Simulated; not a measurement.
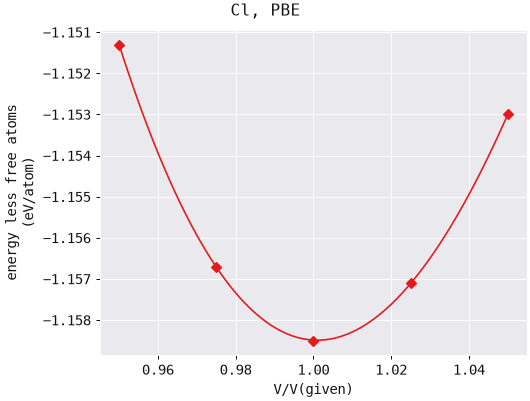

The figure shows the energy less free atoms against V/V(given) for Cl, space group Pm-3m (No. 221).

Starting cell:
```yaml
crystal:
  lattice:
    - [2.86046, 0.00000, 0.00000]
    - [0.00000, 2.86046, 0.00000]
    - [0.00000, 0.00000, 2.86046]
  atoms:
    - { symbol: Cl, position: [0.00000, 0.00000, 0.00000] }
```

Method: periodic Kohn-Sham DFT of a crystal at fixed atoms, scaled to the stated factor times the given cell; pressure positive in compression, energy less spherical unpolarised free atoms. Level: PBE.

- method: all-electron LAPW
- relativity: scalar
- k mesh: 18×18×18
- occupations: Fermi–Dirac
- smearing width: 0.05 eV
- basis error target: 0.5 (meV/atom)
- nucleus: Gaussian

V(given) is 23.40 Å³/atom.

From this curve and the settings, what does the calculation give for the pressure at the same points?

The pressure falls from 2.033 GPa at V/V(given) 0.950 to −1.433 GPa at 1.050, and changes sign near 1.001.

```csv
V/V(given),pressure (GPa)
0.950,2.033
0.975,0.951
1.000,0.027
1.025,-0.762
1.050,-1.433
```

Cost: 5 timed runs behind this needed 7.5 to 10 s of wall time each (median 8.2 s), on one thread (processor not recorded). The program was a development build.
